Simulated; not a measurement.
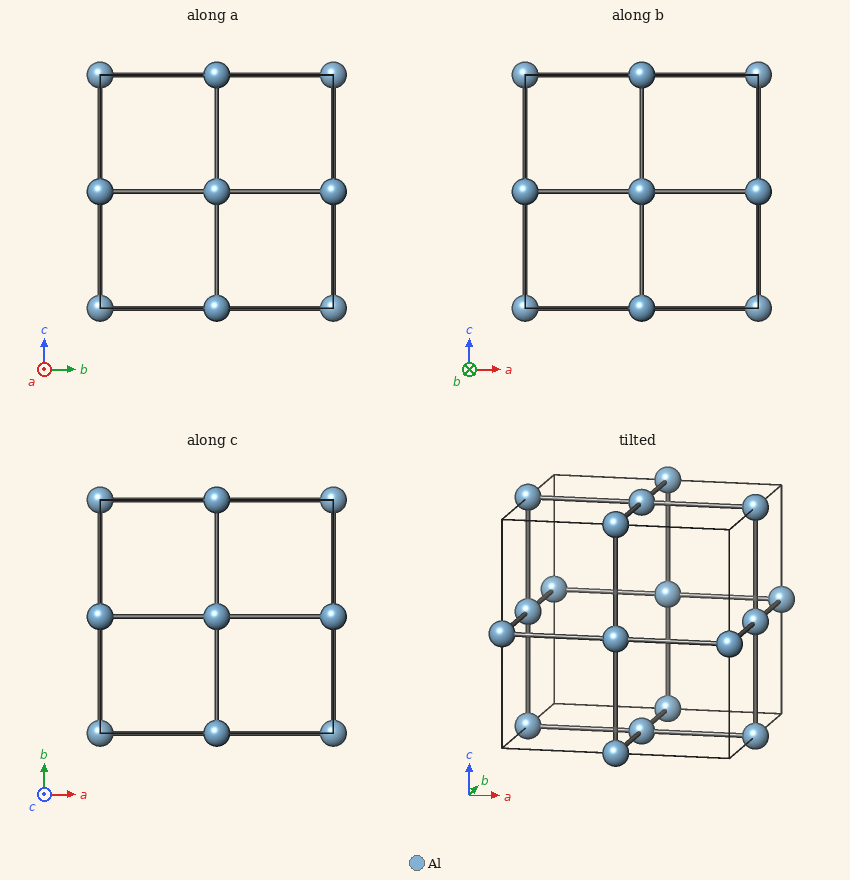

We look at a ball-and-stick model of the crystal along the a axis, along the b axis, along the c axis and slightly off an axis. The lines enclose the conventional unit cell; boundary atoms appear with their images.

Lattice parameters: a = 5.185 Å, b = 5.185 Å, c = 5.185 Å, α = 90.00°, β = 90.00°, γ = 90.00°.

> Write the structure as a table of Wyckoff sites.

Space group Im-3m (No. 229).
```tsv
atom	site	x	y	z
Al	6b	0.0000	0.5000	0.0000
```

The structure was taken from a structure type filled with this element by a generator (whether the element takes this form wasn't checked). What is shown is the relaxed result from DFT PBE, scalar-relativistic, plane waves, PAW.

Time and hardware: the PBE cell relaxation behind this took 8.3 s of wall time on one thread of Intel Xeon Platinum 8259CL (Skylake/Cascade Lake). Shared host; development build.
